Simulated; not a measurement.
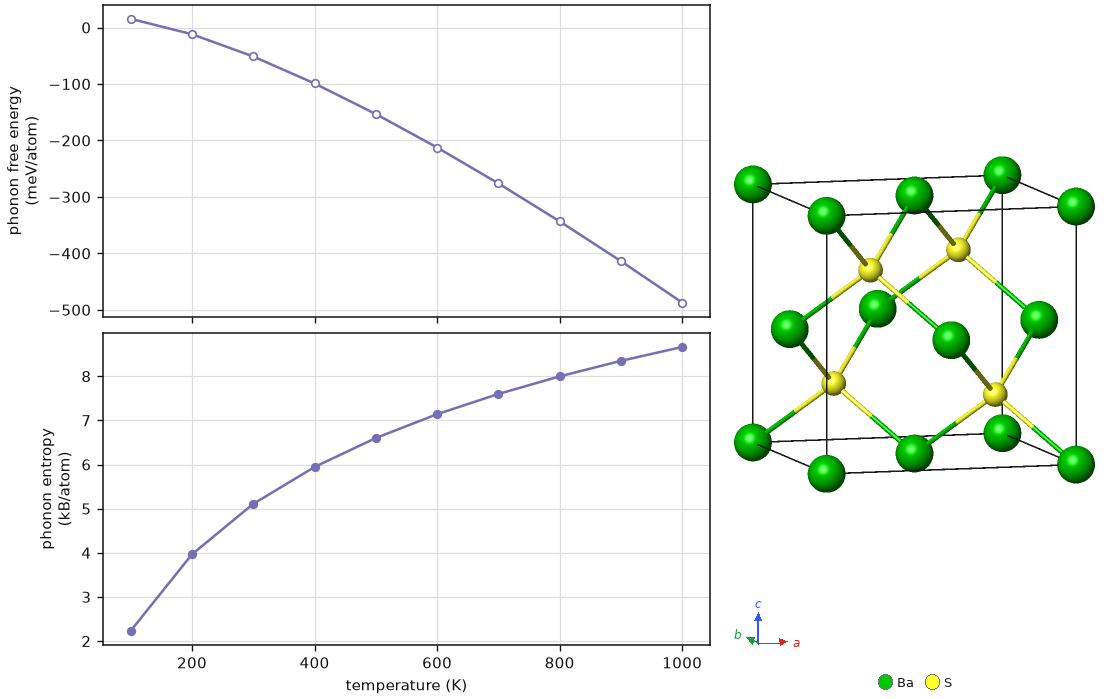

The picture above shows the phonon free energy and phonon entropy against temperature for BaS, space group F-43m (No. 216) (cell built by us, not taken from a database). The conventional cell is drawn beside the plot.

Cell as given: a = 4.905 Å, b = 4.905 Å, c = 4.905 Å, α = 60.00°, β = 60.00°, γ = 60.00°; 2 atoms.

Calculation: plane-wave density functional theory, PAW datasets, Gaussian smearing 0.05 eV: harmonic lattice thermodynamics at fixed volume from displacements in the supercell given; kB is Boltzmann's constant. Level: PBEsol, no spin polarisation.

```
            setting      value
            PAW set     soft_2
        wave cutoff     420 eV
k mesh of unit cell      6×6×6
          supercell  (2, 2, 2)
```

Tabulate the plotted points.

```csv
temperature (K),phonon free energy (meV/atom),phonon entropy (kB/atom)
100,15,2.235
200,-12,3.967
300,-51,5.109
400,-99,5.945
500,-153,6.601
600,-212,7.141
700,-276,7.599
800,-343,7.997
900,-414,8.349
1000,-487,8.663
```

Run time: the PBEsol phonon run behind this needed 9.7 s of wall time on 4 threads of AMD EPYC 9R45 (Zen 5), with a peak memory of 1.7 GiB. The command was `dft run input.yaml --threads 4 --pin off --max-ram 8192MiB --backend cpu --events-out ev --progress --plain --runs-dir out`. The host was shared with other jobs. The program was a development build.
